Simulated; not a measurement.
# Nudged elastic band, with input and output: LiB$_{9}$N$_{9}$ (part 2 of 2)

LiB$_{9}$N$_{9}$ (slab, 19 atoms in the cell); DFT LDA, scalar-relativistic, plane waves, PAW, spin-polarised; cutoff 420 eV, 2×2×1 k-mesh, Gaussian smearing of 0.02 eV, collinear spins. One setting was made poor on purpose. It belongs to a series of runs on one base structure; here: band between the two ends.

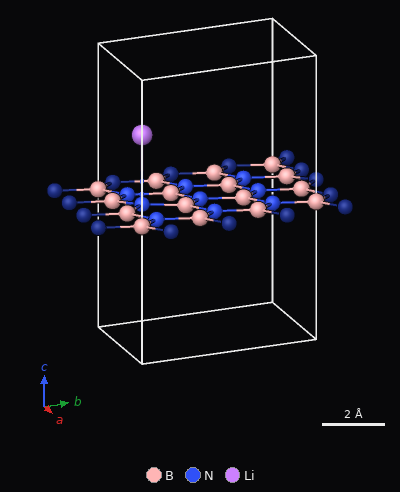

**Figure 1.** The starting structure (ball-and-stick view of the cell of the calculation, with the vacuum cut short, seen slightly off an axis; neighbours outside the cell are drawn fainter). An atom can appear more than once, as a periodic image.

Output, continued
```
  k-point 0 ↑: bands = ["-47.4027", "-20.6142", "-18.7740", "-18.7009", "-18.6856", "-18.6380", "-18.6300", "-18.6080", "-16.9326", "-16.9250", "-11.1384", "-11.1183", "-10.2958", "-10.2565", "-10.0327", "-10.0270", "-10.0173", "-9.9889", "-9.9855", "-9.9778", "-8.5026", "-6.8272", "-6.8251", "-6.7937", "-6.7773", "-6.7589", "-6.7492", "-6.0521", "-5.8864", "-5.8501", "-5.7508", "-5.7297", "-5.7062", "-4.5512", "-4.5494", "-3.2362", "-3.1781", "0.6292", "1.2540", "1.3526", "2.4710", "2.7860", "2.8868", "3.1114", "3.5493", "3.7330", "3.7649", "3.8080", "3.8919", "3.9898", "4.1556", "4.6759", "4.6991", "4.8916", "5.1592", "5.9323", "5.9787"]
  k-point 1 ↑: bands = ["-47.4027", "-20.1313", "-20.0483", "-19.1120", "-19.0941", "-17.6786", "-17.6312", "-17.5962", "-17.5737", "-17.4989", "-12.0227", "-11.2457", "-11.2317", "-11.1789", "-11.1698", "-8.6874", "-8.6620", "-8.5110", "-8.4932", "-8.4653", "-8.4553", "-7.8816", "-7.7031", "-7.3377", "-7.1219", "-7.1072", "-6.5142", "-6.4566", "-6.4541", "-6.4074", "-5.4519", "-5.4169", "-4.4345", "-4.3228", "-4.2358", "-4.2320", "-4.0749", "1.0669", "1.3335", "1.7912", "2.0016", "2.0744", "2.1825", "2.2144", "2.8617", "3.0942", "3.5227", "3.6498", "3.8351", "4.3474", "4.4694", "4.5248", "5.4609", "5.5634", "5.7650", "5.8436", "6.1679"]
  k-point 2 ↑: bands = ["-47.4027", "-20.1310", "-20.0484", "-19.1141", "-19.0927", "-17.6793", "-17.6315", "-17.5847", "-17.5828", "-17.4997", "-12.0233", "-11.2535", "-11.2289", "-11.1757", "-11.1691", "-8.6791", "-8.6676", "-8.5105", "-8.4855", "-8.4689", "-8.4572", "-7.8809", "-7.7039", "-7.3424", "-7.1219", "-7.1058", "-6.5097", "-6.4612", "-6.4485", "-6.4136", "-5.4555", "-5.4152", "-4.4504", "-4.3017", "-4.2383", "-4.2306", "-4.0768", "1.0665", "1.3887", "1.7810", "1.8586", "2.1322", "2.1743", "2.2270", "2.9047", "3.1002", "3.5118", "3.6509", "3.8324", "4.3451", "4.4783", "4.5071", "5.4546", "5.6121", "5.7639", "5.8729", "6.1759"]
  k-point 3 ↓: bands = ["-47.4027", "-20.1323", "-20.0473", "-19.1101", "-19.0958", "-17.6760", "-17.6268", "-17.6097", "-17.5687", "-17.4978", "-12.0213", "-11.2546", "-11.2171", "-11.1866", "-11.1680", "-8.7024", "-8.6570", "-8.5060", "-8.4960", "-8.4610", "-8.4533", "-7.8838", "-7.7002", "-7.3392", "-7.1225", "-7.1057", "-6.5150", "-6.4589", "-6.4474", "-6.4120", "-5.4576", "-5.4114", "-4.4298", "-4.3181", "-4.2598", "-4.2160", "-4.0742", "1.0609", "1.2950", "1.8516", "1.9735", "2.1131", "2.1694", "2.2374", "2.8426", "3.0875", "3.5250", "3.6398", "3.8314", "4.3550", "4.4879", "4.5089", "5.4450", "5.5841", "5.7257", "5.8418", "6.1680"]
this run last wrote the band of iteration 3 to [file]
--- NEB band (4 images, 3 band iterations, 92 SCF iterations) ---
  forward barrier  = 0.030595 eV
  backward barrier = 0.030595 eV
  lagrangian_above_aufbau_ev (what the smearing adds, to first order; not taken off the barriers): saddle image -0.005928 eV, end points -0.007611 and -0.007611 eV
  energies are F+E_penalty+E_count in eV, relative to image 0
  image     s (Å)  Δ vs image 0  max|band force component| (eV/Å)     M (μB)  M_abs (μB)
      0    0.0000      0.000000                                 —    +0.0000      0.0000
  *   1    0.8306      0.030595                          4.898e-2    +0.0000      0.0000
      2    1.6611      0.029420                          4.977e-2    +0.0000      0.0000
      3    2.4917      0.000000                                 —    +0.0000      0.0000
  highest-image geometry (image 1):
  cell:  # Å, volume = 540.1486 Å³
    - [7.53, 0.0, 0.0]
    - [-3.765, 6.521171, 0.0]
    - [0.0, 0.0, 11.0]
  atoms:
    - { symbol: B, position: [-0.0002795488352071232, 0.00048758348456504297, 0.08864007771802664] }
    - { symbol: N, position: [0.22182357254559526, 0.11184694030664928, 0.08941422387921646] }
    - { symbol: B, position: [0.00013588855663826394, 0.33417319181668803, 0.08963930442063925] }
    - { symbol: N, position: [0.2217547019562863, 0.44526897584009406, 0.08864750021545782] }
    - { symbol: B, position: [-0.00019802035811700147, 0.6681214949324904, 0.08924318829824034] }
    - { symbol: N, position: [0.22180113649803399, 0.7787232169349693, 0.09017718849614603] }
    - { symbol: B, position: [0.3318499901865766, 0.00033491403913473474, 0.09125980490321044] }
    - { symbol: N, position: [0.5558309410967445, 0.11269057102473803, 0.09415219195087961] }
    - { symbol: B, position: [0.3325452360362182, 0.3340558404739526, 0.08851995393124942] }
    - { symbol: N, position: [0.5550190131878892, 0.4453662472453595, 0.0863502449727382] }
    - { symbol: B, position: [0.3327656244153349, 0.6673943240646133, 0.089262786499534] }
    - { symbol: N, position: [0.5550463704623827, 0.7784999469179802, 0.08836676736676513] }
    - { symbol: B, position: [0.6666392453636769, -0.00019148669400521944, 0.09021422649007416] }
    - { symbol: N, position: [0.8884698411877977, 0.11181745497639768, 0.08933694396730739] }
    - { symbol: B, position: [0.6663292904914613, 0.33549451565781796, 0.08595444536744652] }
    - { symbol: N, position: [0.8881177985658206, 0.44507085663704393, 0.08929468102241538] }
    - { symbol: B, position: [0.6664402361452377, 0.6677806267766414, 0.08793045292460235] }
    - { symbol: N, position: [0.888479348098939, 0.7785660370612624, 0.08858665856087584] }
    - { symbol: Li, position: [0.6844316777320247, 0.2077262651702747, 0.30682763901517546] }
```

The last band as extended XYZ (Å, eV, eV/Å)
```
19
Lattice="7.5300 0.0000 0.0000 -3.7650 6.5212 0.0000 0.0000 0.0000 11.0000" Properties=species:S:1:pos:R:3:forces:R:3 image=0 energy=-4936.52029
B     0.0022   -0.0016    0.9706   -0.0081  -0.0085   0.0111
N     1.2567    0.7248    0.9752    0.0070  -0.0020  -0.0101
B    -1.2512    2.1752    0.9776   -0.0096  -0.0044   0.0025
N     0.0022    2.8987    0.9754   -0.0083  -0.0003  -0.0034
B    -2.5098    4.3490    0.9720   -0.0127   0.0020   0.0015
N    -1.2535    5.0723    0.9754    0.0066   0.0060  -0.0076
B     2.5016   -0.0054    0.9890    0.0058  -0.0013   0.0169
N     3.7672    0.7250    1.0634   -0.0062   0.0001  -0.0030
B     1.2553    2.1751    0.9789    0.0021  -0.0042  -0.0072
N     2.5118    2.8990    0.9741    0.0056   0.0010  -0.0077
B     0.0019    4.3459    0.9781   -0.0035   0.0056  -0.0020
N     1.2572    5.0722    0.9733    0.0029   0.0009  -0.0053
B     5.0325   -0.0059    0.9893    0.0001   0.0054  -0.0045
N     6.2773    0.7247    0.9737    0.0006   0.0033  -0.0036
B     3.7667    2.1862    0.9894    0.0086  -0.0045   0.0050
N     5.0218    2.8992    0.9748    0.0032  -0.0059  -0.0037
B     2.5137    4.3487    0.9694    0.0051   0.0069   0.0183
N     3.7668    5.0724    0.9684    0.0068  -0.0003  -0.0047
Li    3.8036    0.7240    3.3620   -0.0060   0.0003   0.0072
19
Lattice="7.5300 0.0000 0.0000 -3.7650 6.5212 0.0000 0.0000 0.0000 11.0000" Properties=species:S:1:pos:R:3:forces:R:3 image=1 energy=-4936.48970
B    -0.0039    0.0032    0.9750    0.0061   0.0013   0.0490
N     1.2492    0.7294    0.9836   -0.0004  -0.0007  -0.0203
B    -1.2571    2.1792    0.9860   -0.0016   0.0264  -0.0191
N    -0.0066    2.9037    0.9751    0.0027   0.0013   0.0121
B    -2.5170    4.3569    0.9817   -0.0056   0.0069   0.0238
N    -1.2617    5.0782    0.9919    0.0119  -0.0025  -0.0121
B     2.4976    0.0022    1.0039   -0.0080   0.0071   0.0029
N     3.7611    0.7349    1.0357    0.0069  -0.0136   0.0078
B     1.2463    2.1784    0.9737    0.0099   0.0099  -0.0120
N     2.5025    2.9043    0.9499   -0.0033   0.0043   0.0074
B    -0.0070    4.3522    0.9819   -0.0045   0.0017  -0.0031
N     1.2484    5.0767    0.9720    0.0019   0.0030   0.0141
B     5.0205   -0.0012    0.9924   -0.0176  -0.0087  -0.0217
N     6.2692    0.7292    0.9827    0.0126  -0.0059  -0.0017
B     3.7543    2.1878    0.9455   -0.0237   0.0120   0.0287
N     5.0118    2.9024    0.9822    0.0188   0.0022   0.0007
B     2.5041    4.3547    0.9672   -0.0008  -0.0108  -0.0175
N     3.7589    5.0772    0.9745    0.0024   0.0043  -0.0262
Li    4.3717    1.3546    3.3751   -0.0073  -0.0385  -0.0130
19
Lattice="7.5300 0.0000 0.0000 -3.7650 6.5212 0.0000 0.0000 0.0000 11.0000" Properties=species:S:1:pos:R:3:forces:R:3 image=2 energy=-4936.49087
B    -0.0030    0.0041    0.9748    0.0014  -0.0074   0.0497
N     1.2493    0.7294    0.9740   -0.0025  -0.0034  -0.0282
B    -1.2518    2.1759    0.9923   -0.0016   0.0176  -0.0232
N    -0.0056    2.9038    0.9719   -0.0026  -0.0028   0.0152
B    -2.5163    4.3595    1.0047   -0.0105   0.0020  -0.0041
N    -1.2619    5.0769    0.9913    0.0075  -0.0088  -0.0126
B     2.5001    0.0035    0.9800   -0.0087   0.0004   0.0317
N     3.7590    0.7316    0.9804    0.0076  -0.0158  -0.0022
B     1.2476    2.1774    0.9673    0.0087   0.0045  -0.0192
N     2.5028    2.9039    0.9505   -0.0044   0.0011   0.0087
B    -0.0058    4.3534    0.9815   -0.0033   0.0032  -0.0024
N     1.2488    5.0773    0.9749    0.0003  -0.0028   0.0097
B     5.0158    0.0014    0.9850   -0.0220  -0.0116  -0.0155
N     6.2699    0.7295    0.9823    0.0101  -0.0072  -0.0033
B     3.7491    2.1777    0.9471   -0.0212   0.0137   0.0259
N     5.0110    2.8987    1.0378    0.0149   0.0010   0.0102
B     2.5033    4.3548    0.9739   -0.0032  -0.0131  -0.0112
N     3.7597    5.0768    0.9836   -0.0002   0.0012  -0.0181
Li    4.7887    2.0928    3.3768    0.0298   0.0282  -0.0114
19
Lattice="7.5300 0.0000 0.0000 -3.7650 6.5212 0.0000 0.0000 0.0000 11.0000" Properties=species:S:1:pos:R:3:forces:R:3 image=3 energy=-4936.52029
B     0.0037    0.0012    0.9694    0.0051   0.0069   0.0183
N     1.2568    0.7250    0.9684    0.0068  -0.0003  -0.0047
B    -1.2425    2.1679    0.9893    0.0001   0.0054  -0.0045
N     0.0023    2.8984    0.9737    0.0006   0.0033  -0.0036
B    -2.5083    4.3599    0.9894    0.0086  -0.0045   0.0050
N    -1.2532    5.0729    0.9748    0.0032  -0.0059  -0.0037
B     2.5102    0.0016    0.9720   -0.0127   0.0020   0.0015
N     3.7665    0.7249    0.9754    0.0066   0.0060  -0.0076
B     1.2572    2.1721    0.9706   -0.0081  -0.0085   0.0111
N     2.5117    2.8985    0.9752    0.0070  -0.0020  -0.0101
B     0.0038    4.3490    0.9776   -0.0096  -0.0044   0.0025
N     1.2572    5.0724    0.9754   -0.0083  -0.0003  -0.0034
B     5.0219   -0.0016    0.9781   -0.0035   0.0056  -0.0020
N     6.2772    0.7247    0.9733    0.0029   0.0008  -0.0053
B     3.7566    2.1683    0.9890    0.0058  -0.0013   0.0169
N     5.0222    2.8987    1.0634   -0.0062   0.0001  -0.0030
B     2.5103    4.3488    0.9789    0.0021  -0.0042  -0.0072
N     3.7668    5.0727    0.9741    0.0056   0.0010  -0.0077
Li    5.0586    2.8977    3.3620   -0.0060   0.0003   0.0072
```

The run was set up as follows.

Input file
```yaml
crystal:
  lattice:
    - [7.53, 0.0, 0.0]
    - [-3.765, 6.521171, 0.0]
    - [0.0, 0.0, 11.0]
  atoms:
    - { symbol: B, position: [0.0001706, -0.00025208, 0.08824034] }
    - { symbol: "N", position: [0.22245797, 0.11114346, 0.08865747] }
    - { symbol: B, position: [0.0006233, 0.33356512, 0.08887022] }
    - { symbol: "N", position: [0.22254119, 0.44450938, 0.08867536] }
    - { symbol: B, position: [0.00015002, 0.66690464, 0.08836082] }
    - { symbol: "N", position: [0.2224456, 0.77782281, 0.08867644] }
    - { symbol: B, position: [0.33180585, -0.00082919, 0.08990495] }
    - { symbol: "N", position: [0.5558779, 0.11116914, 0.09667211] }
    - { symbol: B, position: [0.33347737, 0.33353972, 0.08898773] }
    - { symbol: "N", position: [0.55585467, 0.44455281, 0.08855739] }
    - { symbol: B, position: [0.33346608, 0.66642208, 0.08892225] }
    - { symbol: "N", position: [0.55586244, 0.77779764, 0.08848118] }
    - { symbol: B, position: [0.66787362, -0.00089791, 0.08993387] }
    - { symbol: "N", position: [0.88920575, 0.11112829, 0.08851765] }
    - { symbol: B, position: [0.66784219, 0.33524348, 0.08994307] }
    - { symbol: "N", position: [0.88919319, 0.4445783, 0.08861482] }
    - { symbol: B, position: [0.6672503, 0.66685581, 0.08812923] }
    - { symbol: "N", position: [0.88915707, 0.77783614, 0.08803673] }
    - { symbol: Li, position: [0.56063608, 0.11102666, 0.30563665] }
magnetization:
  spin_polarized: true
basis:
  ecutwfc: 420.0
kpoints:
  mp_grid: { grid: [2, 2, 1] }
hamiltonian:
  xc: lda
scf:
  occupations: { method: gaussian, width: 0.02 }
  lower_state_search: "off"
  max_iter: 72
neb:
  images: 2
  f_tol: 0.05
  max_iterations: 50
  order_check: false
  climbing: false
  final_atoms:
    - { symbol: B, position: [0.00058364, 0.00018916, 0.08812923] }
    - { symbol: "N", position: [0.22249041, 0.11116949, 0.08803673] }
    - { symbol: B, position: [0.00120696, 0.33243544, 0.08993387] }
    - { symbol: "N", position: [0.22253909, 0.44446164, 0.08851765] }
    - { symbol: B, position: [0.00117553, 0.66857683, 0.08994307] }
    - { symbol: "N", position: [0.22252653, 0.77791165, 0.08861482] }
    - { symbol: B, position: [0.33348336, 0.00023799, 0.08836082] }
    - { symbol: "N", position: [0.55577894, 0.11115616, 0.08867644] }
    - { symbol: B, position: [0.33350394, 0.33308127, 0.08824034] }
    - { symbol: "N", position: [0.55579131, 0.44447681, 0.08865747] }
    - { symbol: B, position: [0.33395664, 0.66689847, 0.08887022] }
    - { symbol: "N", position: [0.55587453, 0.77784273, 0.08867536] }
    - { symbol: B, position: [0.66679942, -0.00024457, 0.08892225] }
    - { symbol: "N", position: [0.88919578, 0.11113099, 0.08848118] }
    - { symbol: B, position: [0.66513919, 0.33250416, 0.08990495] }
    - { symbol: "N", position: [0.88921124, 0.44450249, 0.09667211] }
    - { symbol: B, position: [0.66681071, 0.66687307, 0.08898773] }
    - { symbol: "N", position: [0.88918801, 0.77788616, 0.08855739] }
    - { symbol: Li, position: [0.89396942, 0.44436001, 0.30563665] }
```

Command:
```bash
dft run input.yaml --threads 2 --pin off --max-ram 5120MiB --backend cpu --events-out ev --progress --plain --runs-dir out
```

Summary

```tsv
quantity	value
outcome	converged
highest image above the start	0.031 eV
highest image above the end	0.031 eV
electrons treated	75
hardware	2 threads of Intel Xeon (Sapphire Rapids), 16 GiB of memory available, shared host
wall time	25 s (CPU time 49 s)
peak memory	1.3 GiB
```

The program warns: spin is on but no starting moments are given. A deliberately poor setting: no climbing. The order of the saddle point was not checked.
